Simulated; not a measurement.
# Ag(111) / 1 layer Pd(111) / Ag(111): resistance against film thickness

How does the resistance across the layers grow with the film in Ag(111) / 1 layer Pd(111) / Ag(111)?

Program: an electronic-structure code. Level of theory: plane-wave DFT, PBE, PAW files; ballistic transport by layer matching (Landauer), zero bias. Results are calculated unless marked as measured.

### Step 1. Starting point

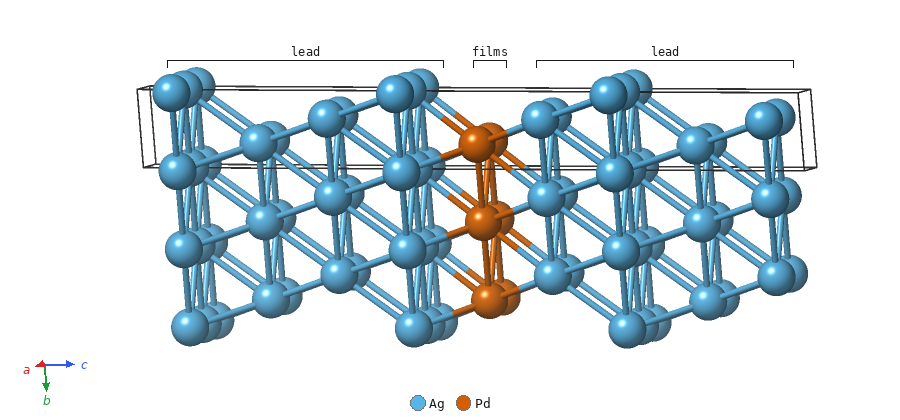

Start, viewed from the side, with the c axis across the page; silver blue, palladium orange. 2×3×1 cells are drawn. Some periodic images of atoms are drawn too.

The cell holds 9 atoms: 8 Ag and 1 Pd. Cell: a = 2.889 Å, b = 2.889 Å, c = 20.908 Å, α = 90.0°, β = 90.0°, γ = 120.0°. It derives from Ag and Pd. Regions: lead, 8 atoms (8 Ag); films, 1 atom (1 Pd). The structure is stacked along c, and the current runs across the ab planes.

### Step 2. With 1 layer

The film is laid into the lead at the lead's in-plane lattice, and the cell closes on the lead's own image. The mesh across the current, 28×28, is finer than the density's, because channels open and close sharply across the zone. Energies from -1 to 1 eV in steps of 0.036 eV cover the slope of the Fermi function at 300 K, so the program can form a conductance.

Input file input.yaml:

```yaml
crystal:
  lattice:
    - [2.8893797293, 0.0, 0.0]
    - [-1.4446898646, 2.5022762467, 0.0]
    - [0.0, 0.0, 20.9084315314]
  atoms:
    - { symbol: Ag, position: [0.0, 0.0, 0.0564166821] }
    - { symbol: Ag, position: [0.3333333333, 0.6666666667, 0.1692500463] }
    - { symbol: Ag, position: [0.6666666667, 0.3333333333, 0.2820834105] }
    - { symbol: Ag, position: [0.0, 0.0, 0.3949167747] }
    - { symbol: Pd, position: [0.3333333333, 0.6666666667, 0.5] }
    - { symbol: Ag, position: [0.6666666667, 0.3333333333, 0.6050832253] }
    - { symbol: Ag, position: [0.0, 0.0, 0.7179165895] }
    - { symbol: Ag, position: [0.3333333333, 0.6666666667, 0.8307499537] }
    - { symbol: Ag, position: [0.6666666667, 0.3333333333, 0.9435833179] }
kpoints:
  mp_grid: { grid: [15, 15, 2] }
hamiltonian:
  xc: pbe
scf:
  occupations: { method: fermi_dirac, width: 0.1 }
output:
  transmission: { leads: [[0, 1]], kmesh: [28, 28], e_range: [-1.0, 1.0], de: 0.036 }
  write_potential: true
  write_density: true
  volumetric_format: npy
  elf: true
```

Run with:

```bash
$ dft run input.yaml --threads 4 --pin off --max-ram 8192MiB --backend cpu --events-out ev --progress --plain --runs-dir out
```

Numbers of over 12 decimals in the logs are rounded to 6 here.

Log:

```text
Engine: dft, aarch64-unknown-linux-gnu
Pseudopotentials: kind: paw
Pseudopotential: Ag, paw, valence charge 19, recommended cutoff 420 eV (normal), Ag.paw
Pseudopotential: Pd, paw, valence charge 18, recommended cutoff 420 eV (normal), Pd.paw
Functional definition: PBE
  parameter kappa = 0.804
  parameter beta = 0.066725
  exchange = pbe_x(kappa = kappa, mu = beta*pi^2/3)
  correlation = pbe_c(beta = beta)
Crystal: 9 atoms, lattice volume = 151.169 Å³
Basis set: ecut = 420 eV, 2949 PW (Γ)
Bands: 102, of which v1, the nominal top of the filled ones, is band 85 counted from 1 (84 counted from 0)
Symmetry: 12 space group operations
Space group: P-3m1 (ITA 164), of the structure as read, at distance tolerance 5.3e-5 Å
k-points: 54 of 450
Non-local potential: Ag, projectors of the file, l = 0: 3, l = 1: 2, l = 2: 2, l = 3: 1
Non-local potential: Pd, projectors of the file, l = 0: 2, l = 1: 2, l = 2: 2, l = 3: 1
PAW form: soft (Blöchl's): semilocal exchange-correlation on the pseudo side does not see the compensation charge
PAW one-centre angular grid: Ag, 590 points (default); XC on 64 Gauss nodes
PAW one-centre angular grid: Pd, 590 points (default); XC on 64 Gauss nodes
Initial density: superposition of atomic densities (neutral atoms: chi_scale 0, normalization atom), corrected by the library's trained network
Initial wavefunctions: pseudopotential atomic-orbital guess
Functional: x = pbe(κ = 0.804, μ = 0.219515), c = pbe(β = 0.066725)
SCF iter   1: F=—  HF=-67697.353074 eV  |F-HF|=—  |Δ(HF+E_count)|=         —  Δρ=6.95e-3  dr2=1.47e0  ethr=1.77e-3  ⟨swp⟩=5.2  Hψ=17283  notcnv=0  defer=241
preconditioner: auto → Kerker (q_TF=auto, 2.782 Å⁻¹)  [metal: Δε(μ)=0.008 eV  Ē_g=10.839 eV  σ=0.100 eV  W_gap=0.02  n_scr=60 (ndim 8)  ℏωp=29.9 eV  f_vac=0.000  D(μ)=3.45/eV (n_scr^D=12)]
SCF iter   2: F=—  HF=-67697.345927 eV  |F-HF|=—  |Δ(HF+E_count)|=   7.15e-3  Δρ=3.30e-3  dr2=6.93e-1  ethr=8.66e-4  ⟨swp⟩=1.1  Hψ=6386  notcnv=0  defer=265
SCF iter   3: F=—  HF=-67697.335482 eV  |F-HF|=—  |Δ(HF+E_count)|=   1.04e-2  Δρ=1.29e-3  dr2=1.38e-1  ethr=4.08e-4  ⟨swp⟩=1.0  Hψ=5077  notcnv=0  defer=265
SCF iter   4: F=—  HF=-67697.332526 eV  |F-HF|=—  |Δ(HF+E_count)|=   2.96e-3  Δρ=4.18e-4  dr2=3.67e-3  ethr=8.10e-5  ⟨swp⟩=1.0  Hψ=5077  notcnv=0  defer=265
SCF iter   5: F=—  HF=-67697.332420 eV  |F-HF|=—  |Δ(HF+E_count)|=   1.06e-4  Δρ=1.27e-4  dr2=1.42e-4  ethr=2.16e-6  ⟨swp⟩=1.0  Hψ=5077  notcnv=0  defer=265
SCF iter   6: F=—  HF=-67697.332424 eV  |F-HF|=—  |Δ(HF+E_count)|=   3.54e-6  Δρ=5.08e-5  dr2=2.64e-5  ethr=8.33e-8  ⟨swp⟩=1.4  Hψ=5146  notcnv=0  defer=265
SCF iter   7: F=—  HF=-67697.332424 eV  |F-HF|=—  |Δ(HF+E_count)|=   1.43e-7  Δρ=2.10e-5  dr2=2.94e-6  ethr=1.55e-8  ⟨swp⟩=1.1  Hψ=5389  notcnv=0  defer=298
SCF iter   8: F=—  HF=-67697.332424 eV  |F-HF|=—  |Δ(HF+E_count)|=   2.29e-7  Δρ=6.93e-6  dr2=2.82e-7  ethr=1.73e-9  ⟨swp⟩=1.6  Hψ=5756  notcnv=0  defer=298
SCF iter   9: F=-67697.332424 eV  HF=-67697.332424 eV  |F-HF|=4.47e-8  |Δ(HF+E_count)|=   2.31e-8  Δρ=2.39e-6  dr2=5.07e-8  ethr=5.88e-11  ⟨swp⟩=7.9  Hψ=18009  notcnv=0
SCF 1 converged in 9 iterations: F = -67697.332424 eV  dr2 = 5.07e-8
  greatest PAW one-centre occupation: 1.000 electrons in one spin orbital (limit 2), on the Ag atom at site 8 (counted from 0), in its partial waves of l = 0
transmission: 216 of 2160 steps passed
transmission: 432 of 2160 steps passed
[...]
transmission: 2160 of 2160 steps passed
SCF converged after 9 iterations
Free energy (F): -67697.332424 eV
Harris-Foulkes:  -67697.332424 eV  (|F-HF|=4.47e-8)
Internal energy: -67697.236634 eV  (E = F + TS)
E sigma→0 (E₀):  -67697.284529 eV
Entropy (-TS):   -0.095790 eV (-10.643 meV/atom)
Fermi energy:    17.623529 eV
--- Per-component energies (eV) ---
  E_band       = -2010.043373
  E_kinetic    = 4735.502719
  E_local      = -19385.281763  (includes V_loc(G=0)·N_el)
  E_nonlocal   = 856.616770
  E_hartree    = 8748.546296
  E_xc         = -1649.592348
  E_vxc        = -2093.563820  (∫ρ·V_xc dr)
  E_paw        = -34965.757347  (= ΣΔE_a)
  E_vpaw       = -3620.410121  (= ΣTr[D̂ρ^β])
  E_aug_tail   = 0.002805  (compensation charges beyond the density's cutoff)
  E_ewald      = -26037.273766
  E_smearing   = -0.095790  (= −TS)
  E_closure    = 0.000000  (closes the sum)
  Σ components = -67697.332424   (vs F -67697.332424, Δ=0.00e0)
--- Band table (eV; the first three rows and the last of 54) ---
  k-point 0: bands = [... 81 lower, 14.5465, 14.5465, 14.9573, 15.6244, 15.6244, 16.6938, 16.7487, 16.7487, ... 13 higher]
  k-point 1: bands = [... 81 lower, 14.5163, 14.5386, 15.6245, 15.6245, 15.6856, 15.7730, 16.7487, 16.7487, ... 13 higher]
  k-point 2: bands = [... 81 lower, 14.5387, 14.8890, 15.2890, 15.5663, 15.6862, 16.4313, 16.7434, 17.0726, ... 13 higher]
  k-point 53: bands = [... 81 lower, 20.7661, 20.7661, 20.7725, 20.9690, 20.9690, 21.1118, 21.3276, 21.6415, ... 13 higher]
--- Transmission ---
  basis      : 61 plane waves across, 27 finite elements along
  points     : 80, standing for a mesh of 28 x 28
  filling    : by the input's occupations and mesh, since the crystals that have channels conduct as metals do. If one of these is a semiconductor, that mesh has misplaced its level
  energies   : 56 from -1.000000 to 0.980000 eV about the Fermi level, 0.036000 eV apart; the leads are filled to 0.000000 eV, and channels, transmission and decay are at 0.008000 eV
  crystal 0  : Ag1, at the sites [0, 1], period 2.3592 Å, over 18.87 Å; its Hamiltonian steps by up to 13.1 meV
    offset         : up to 0.0000 Å between an atom of the period and one for which it stands
    filled         : 44.5 meV over the level at which it is neutral
    channels       : 7.844388e-1 a spin
    conductance    : 8.4474e14 S/m² at 300 K; may be off by some 0.0 % by where its bands' edges are placed, 3.5 % from the k-mesh, 0.1 % from the distance to neutral
    slowest decay  : 0.0461 /Å at (0.0714, 0.0000)
  junction   : crystal 0 to crystal 0, 0.70 to 19.25 Å
    transmission   : 5.911635e-1 a spin
    conductance    : 6.3293e14 S/m² at 300 K (6.0859e14 on every other point, 6.3294e14 on every other energy)
    error estimate : 0.0 % from the energy spacing and 0.0 % from band edges of the leads and from resonances (wavevectors taken as independent; lower de), 3.5 % from the k-mesh, 1.6 % from the steps of its leads' Hamiltonians or their offsets (lay more layers), 0.3 % from the distance to neutral
    resistance     : 3.9616e-4 Ω µm² beyond half of each lead's own
```

Elapsed: 77 s, on 4 threads of Arm Neoverse V1, shared host; peak memory 0.92 GiB; 5 min of CPU time.

This step gave:

| Quantity | Value |
| --- | --- |
| free energy | -67697.3324 eV |
| energy at zero smearing | -67697.2845 eV |
| Fermi energy | 17.62 eV |
| cell area | 7.230 Å² |
| step of the lead's potential | 13.1 meV |
| ballistic conductance of the lead | 8.45e14 S/m² |
| estimated errors of the lead's conductance | 0, 3.5, 0.1 % (band edges, k-mesh, distance from neutral) |
| lead conductance per cell | 0.7883 G₀ |
| conductance of the junction | 6.33e14 S/m² |
| junction conductance per cell | 0.5906 G₀ |
| estimated errors of the junction's conductance | 0, 0, 3.5, 1.6, 0.3 % (energy step, band edges, k-mesh, leads' steps, distance from neutral) |
| area resistance that the stack adds (contact term taken off, spin by spin) | 0.3962 fΩ m² |

Per spin. Transmission, zone mean against energy, zero at the Fermi level:

```csv
energy (eV),"transmission, zone mean"
-1.000,0.474
-0.892,0.558
-0.856,0.573
-0.784,0.544
-0.712,0.587
-0.676,0.591
-0.604,0.583
-0.496,0.564
-0.388,0.589
-0.352,0.590
-0.316,0.587
-0.208,0.565
-0.100,0.585
0.008,0.591
0.116,0.593
0.188,0.602
0.296,0.616
0.404,0.625
0.512,0.633
0.584,0.638
0.692,0.646
0.800,0.656
0.908,0.663
```

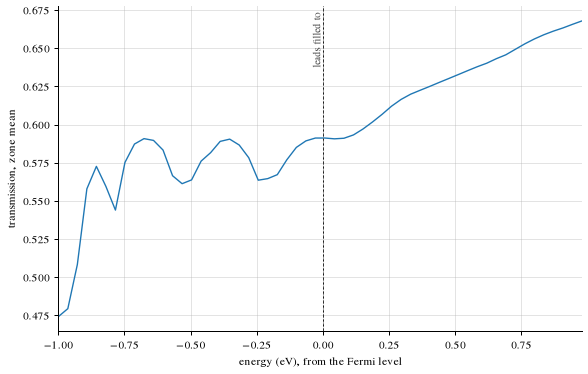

Transmission, zone mean against energy.

Per spin. Table of open channels, zone mean, lead by energy, zero at the Fermi level:

```csv
energy (eV),"open channels, zone mean, lead"
-1.000,0.690
-0.892,0.690
-0.784,0.698
-0.712,0.698
-0.604,0.736
-0.496,0.800
-0.388,0.800
-0.316,0.792
-0.208,0.792
-0.100,0.792
0.008,0.784
0.116,0.846
0.188,0.861
0.296,0.846
0.404,0.838
0.512,0.838
0.584,0.838
0.692,0.838
0.800,0.823
0.908,0.876
```

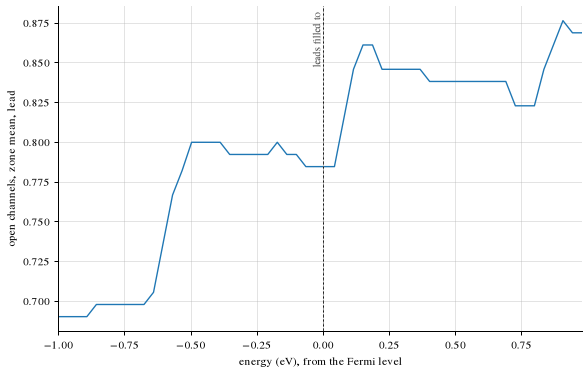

Open channels, zone mean, lead against energy.

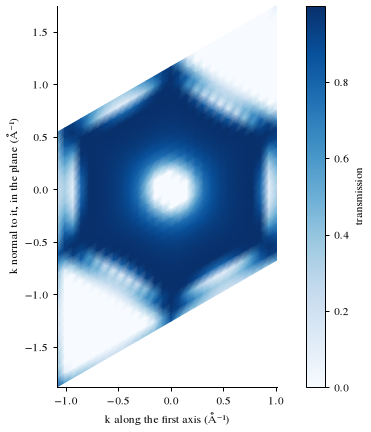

Transmission over k1 and k2. At 0.0080 eV from the Fermi level.

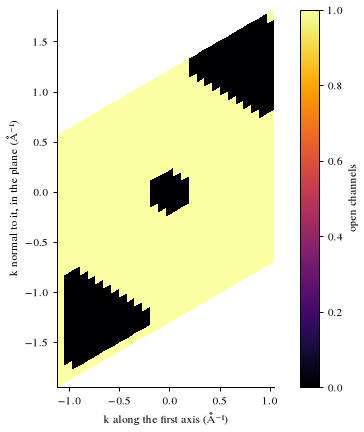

Open channels over k1 and k2. At 0.0080 eV from the Fermi level.

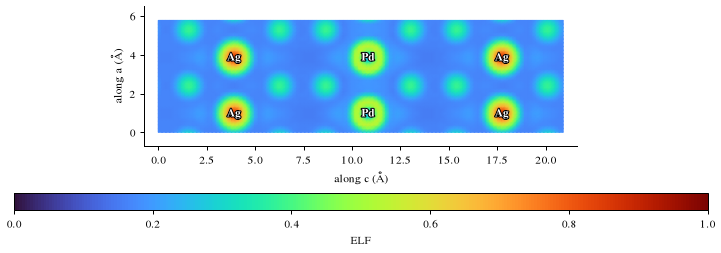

ELF in the ca plane at fractional y = 0.667, with atoms of Ag and Pd within 0.2 Å of it. It is the smooth field of the valence electrons, not physical close to the nuclei.

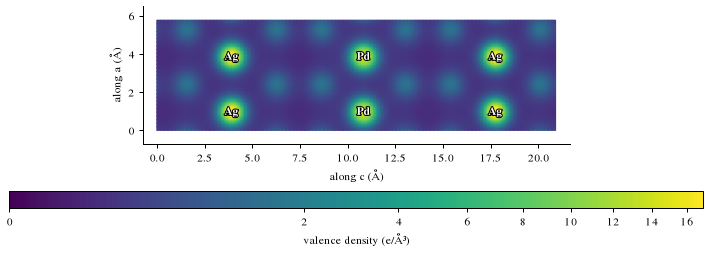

Valence density in the ca plane at fractional y = 0.667, with atoms of Ag and Pd within 0.2 Å of it. It is the smooth field of the valence electrons, not physical close to the nuclei. The colour scale is stretched toward low values.

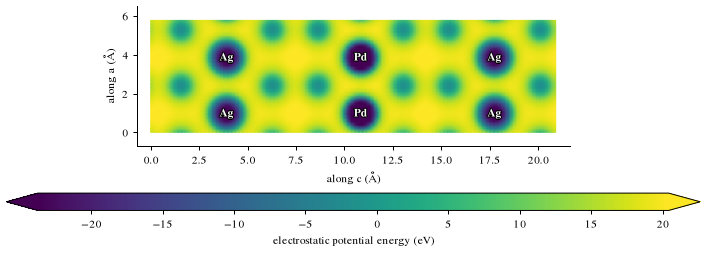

Electrostatic potential energy in the ca plane at fractional y = 0.667, with atoms of Ag and Pd within 0.2 Å of it. With pseudopotentials it is smooth inside the atoms' cores, unlike the true potential.

The lead's potential steps by 13 meV from period to period, small in itself. The program estimates the junction's conductance to 3.5 % from the k-mesh, 0.3 % from the leads' distance from neutral and 1.6 % from their steps.

By hand: 1/G − 1/G_lead = 1/0.6329 − 1/0.8447 = 0.396 fΩ m² with G in 10¹⁵ S/m².

### Step 3. With 3 layers, k-mesh 15×15×1, film layers 3

The stack now holds 3 film layers; the k-mesh follows the cell, and the energies span -0.27 to 0.27 eV.

System of this step: Ag(111) / 3 layers Pd(111) / Ag(111). The cell holds 11 atoms: 8 Ag and 3 Pd. Its edges and angles: a = 2.889 Å, b = 2.889 Å, c = 25.034 Å, α = 86.7°, β = 93.3°, γ = 120.0°. It derives from Ag and Pd. Regions: lead, 8 atoms (8 Ag); films, 3 atoms (3 Pd). The structure is stacked along c, and the current runs across the ab planes.

Input file input.yaml:

```yaml
crystal:
  lattice:
    - [2.8893797293, 0.0, 0.0]
    - [-1.4446898646, 2.5022762467, 0.0]
    - [-1.4446898646, 0.8340920822, 24.9785958748]
  atoms:
    - { symbol: Ag, position: [0.0157412683, 0.9842587317, 0.0472238048] }
    - { symbol: Ag, position: [0.3805571381, 0.6194428619, 0.1416714143] }
    - { symbol: Ag, position: [0.7453730079, 0.2546269921, 0.2361190238] }
    - { symbol: Ag, position: [0.1101888778, 0.8898111222, 0.3305666334] }
    - { symbol: Pd, position: [0.4728423196, 0.5271576804, 0.4185269588] }
    - { symbol: Pd, position: [0.8333333333, 0.1666666667, 0.5] }
    - { symbol: Pd, position: [0.1938243471, 0.8061756529, 0.5814730412] }
    - { symbol: Ag, position: [0.5564777889, 0.4435222111, 0.6694333666] }
    - { symbol: Ag, position: [0.9212936587, 0.0787063413, 0.7638809762] }
    - { symbol: Ag, position: [0.2861095286, 0.7138904714, 0.8583285857] }
    - { symbol: Ag, position: [0.6509253984, 0.3490746016, 0.9527761952] }
kpoints:
  mp_grid: { grid: [15, 15, 1] }
hamiltonian:
  xc: pbe
scf:
  occupations: { method: fermi_dirac, width: 0.1 }
output:
  transmission:
    leads: [[0, 1]]
    kmesh: [28, 28]
    e_range: [-0.27, 0.27]
    de: 0.036
  write_potential: true
  write_density: true
  volumetric_format: npy
```

Log:

```text
[...]
--- Transmission ---
  basis      : 61 plane waves across, 33 finite elements along
  points     : 211, standing for a mesh of 28 x 28
[...]
filled         : 36.4 meV over the level at which it is neutral
    channels       : 7.844388e-1 a spin
[...]
slowest decay  : 0.0467 /Å at (0.0714, 0.0000)
  junction   : crystal 0 to crystal 0, 0.70 to 23.32 Å
    transmission   : 5.256047e-1 a spin
[...]
resistance     : 6.2164e-4 Ω µm² beyond half of each lead's own
[key lines of the parts left out:]
SCF converged after 9 iterations
Free energy (F): -81642.811804 eV
Fermi energy:    17.975170 eV
```

The job ended after 2 min (4 threads; peak memory 1.3 GiB).

Numbers from this step:

```
free energy                                                                : -81642.8118 eV
energy at zero smearing                                                    : -81642.7058 eV
Fermi energy                                                               : 17.98 eV
step of the lead's potential                                               : 10.3 meV
ballistic conductance of the lead                                          : 8.44e14 S/m²
estimated errors of the lead's conductance                                 : 0, 3.6, 0 % (band edges, k-mesh, distance from neutral)
lead conductance per cell                                                  : 0.7876 G₀
conductance of the junction                                                : 5.54e14 S/m²
junction conductance per cell                                              : 0.5165 G₀
estimated errors of the junction's conductance                             : 0, 0, 3.4, 3.1, 2 % (energy step, band edges, k-mesh, leads' steps, distance from neutral)
area resistance that the stack adds (contact term taken off, spin by spin) : 0.6216 fΩ m²
```

Per spin. The transmission, zone mean by energy, zero at the Fermi level:

```csv
energy (eV),"transmission, zone mean"
-0.270,0.529
-0.234,0.510
-0.198,0.514
-0.162,0.532
-0.126,0.560
-0.090,0.502
-0.054,0.483
-0.018,0.507
0.018,0.526
0.054,0.540
0.090,0.546
0.126,0.546
0.162,0.538
0.198,0.556
0.234,0.561
0.270,0.566
```

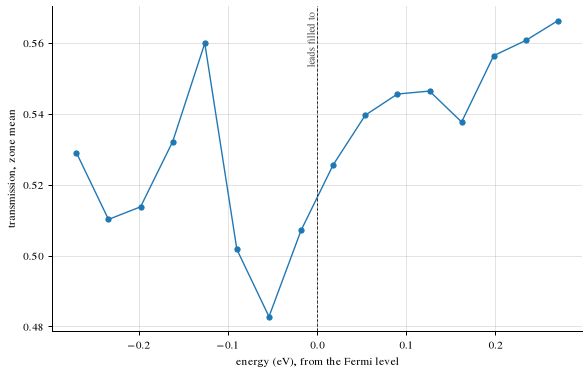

Transmission, zone mean, plotted against energy.

The conductance of the junction is 5.5e14 S/m², 13 % under the 6.3e14 S/m² of the last finished run.

### Step 4. With 5 layers, k-mesh 15×15×1, film layers 5

The stack now holds 5 film layers; the k-mesh follows the cell, and the energies span -0.27 to 0.27 eV.

System of this step: Ag(111) / 5 layers Pd(111) / Ag(111). The cell holds 13 atoms: 8 Ag and 5 Pd. Cell: a = 2.889 Å, b = 2.889 Å, c = 29.097 Å, α = 92.8°, β = 87.2°, γ = 120.0°. It derives from Ag and Pd. Regions: lead, 8 atoms (8 Ag); films, 5 atoms (5 Pd). The structure is stacked along c, and the current runs across the ab planes.

input.yaml, the sections that differ from step 3:

```yaml
crystal:
  lattice:
    - [2.8893797293, 0.0, 0.0]
    - [-1.4446898646, 2.5022762467, 0.0]
    - [1.4446898646, -0.8340920822, 29.0487602183]
  atoms:
    - { symbol: Ag, position: [0.9864643181, 0.0135356819, 0.0406070457] }
    - { symbol: Ag, position: [0.2927262876, 0.7072737124, 0.1218211372] }
    - { symbol: Ag, position: [0.5989882571, 0.4010117429, 0.2030352287] }
    - { symbol: Ag, position: [0.9052502266, 0.0947497734, 0.2842493202] }
    - { symbol: Pd, position: [0.2133716357, 0.7866283643, 0.3598850928] }
    - { symbol: Pd, position: [0.5233524845, 0.4766475155, 0.4299425464] }
    - { symbol: Pd, position: [0.8333333333, 0.1666666667, 0.5] }
    - { symbol: Pd, position: [0.1433141821, 0.8566858179, 0.5700574536] }
    - { symbol: Pd, position: [0.4532950309, 0.5467049691, 0.6401149072] }
    - { symbol: Ag, position: [0.7614164401, 0.2385835599, 0.7157506798] }
    - { symbol: Ag, position: [0.0676784096, 0.9323215904, 0.7969647713] }
    - { symbol: Ag, position: [0.3739403791, 0.6260596209, 0.8781788628] }
    - { symbol: Ag, position: [0.6802023486, 0.3197976514, 0.9593929543] }
# kpoints, hamiltonian, scf, output: as in step 3
```

Log:

```text
[...]
Crystal: 13 atoms, lattice volume = 210.023 Å³
Basis set: ecut = 420 eV, 4093 PW (Γ)
Bands: 146, of which v1, the nominal top of the filled ones, is band 121 counted from 1 (120 counted from 0)
Symmetry: 4 space group operations
k-points: 64 of 225
[...]
--- Transmission ---
  basis      : 61 plane waves across, 39 finite elements along
  points     : 211, standing for a mesh of 28 x 28
[...]
filled         : 34.6 meV over the level at which it is neutral
    channels       : 7.844388e-1 a spin
[...]
slowest decay  : 0.0461 /Å at (0.0714, 0.0000)
  junction   : crystal 0 to crystal 0, 0.70 to 27.39 Å
    transmission   : 5.493327e-1 a spin
[...]
resistance     : 5.5453e-4 Ω µm² beyond half of each lead's own
[key lines of the parts left out:]
SCF converged after 11 iterations
Free energy (F): -95588.345857 eV
Fermi energy:    18.253146 eV
```

It took 2.5 min on 4 threads; peak memory 1.7 GiB.

This step gave:

- free energy: -95588.3459 eV
- energy at zero smearing: -95588.1986 eV
- Fermi energy: 18.25 eV
- lead conductance per cell: 0.7875 G₀
- conductance of the junction: 5.75e14 S/m²
- junction conductance per cell: 0.5364 G₀
- estimated errors of the junction's conductance: 0.3, 0, 4.8, 5.4, 2.2 % (energy step, band edges, k-mesh, leads' steps, distance from neutral)
- area resistance that the stack adds (contact term taken off, spin by spin): 0.5545 fΩ m²

Per spin. Table of transmission, zone mean by energy, zero at the Fermi level:

```csv
energy (eV),"transmission, zone mean"
-0.270,0.587
-0.234,0.564
-0.198,0.544
-0.162,0.524
-0.126,0.528
-0.090,0.513
-0.054,0.504
-0.018,0.530
0.018,0.549
0.054,0.549
0.090,0.531
0.126,0.541
0.162,0.541
0.198,0.537
0.234,0.537
0.270,0.544
```

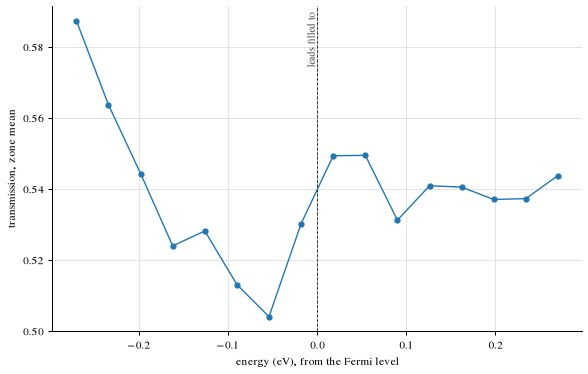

Transmission, zone mean against energy.

The conductance of the junction is 5.7e14 S/m², 3.8 % over the 5.5e14 S/m² of the last finished run, within the error estimates, leads' steps apart, of 3.4 and 4.8 %.

(Part 1 of 2 ends here.)

[Logs are printed without paths, hosts, clocks, repeated set-up lines and the standing remarks that a program may print on its own settings, such as how far it seeks lower states.]

[Hosts, paths, dates, database ids (printed as entryN), source tags and the programs' standing remarks are cut or masked in the printed files.]
